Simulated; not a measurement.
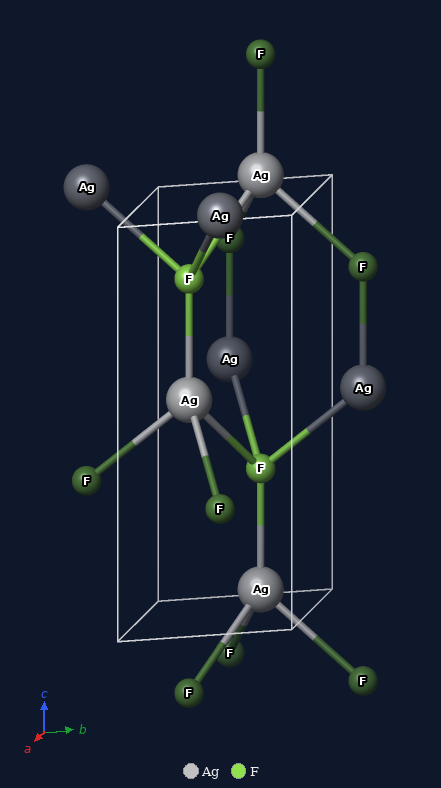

Crystal structure, ball-and-stick style, seen slightly off an axis. The lines enclose the conventional unit cell; boundary atoms appear with their images. Bonded neighbours in the next cells are drawn too, in fainter colours.

AgF, space group P6_3mc (No. 186), a = 3.086 Å, b = 3.086 Å, c = 7.209 Å, α = 90.00°, β = 90.00°, γ = 120.00°. The structure comes from a structure type filled with these elements by a generator (whether the compound takes this form wasn't checked). The cell was then strained or its atoms displaced on purpose. It was run through an electronic-structure code as a DFT input.

This one geometry was computed with an electronic-structure code (DFT, plane waves, PAW) at three levels of theory: r2SCAN, HSE06 and PBE. It was relaxed with r2SCAN and then strained.

Which level gives the highest pressure at this volume, and what does that say about its equilibrium volume?

Answer. Highest: PBE (8.8 GPa), which points to the largest equilibrium volume. Lowest, with the smallest volume: r2SCAN (4.8 GPa). Levels within 0.5 GPa of each other can't be told apart.

How does the band gap change with the level of theory?

Answer. PBE: a gap of 0.39 eV, indirect; r2SCAN: a gap of 0.74 eV, indirect; HSE06: a gap of 1.87 eV, indirect.

Collect the results in a table.

Answer.
| level | cutoff (eV) | k-mesh of the run's cell | gap (eV) | pressure (GPa) |
| --- | --- | --- | --- | --- |
| r2SCAN | 500 | 12×12×4 | 0.74 | 4.8 |
| HSE06 | 420 | 6×6×2 | 1.87 | 7.6 |
| PBE | 420 | 12×12×4 | 0.39 | 8.8 |

Gaps are taken on the k-mesh or band path of each run.

Wall times with 4 atoms in the input: PBE single point, 3.1 s; r2SCAN single point, 6.1 s; HSE06 single point, 28 s. They ran on 4 threads (processor not recorded). This isn't a like-for-like benchmark. The program was a development build.
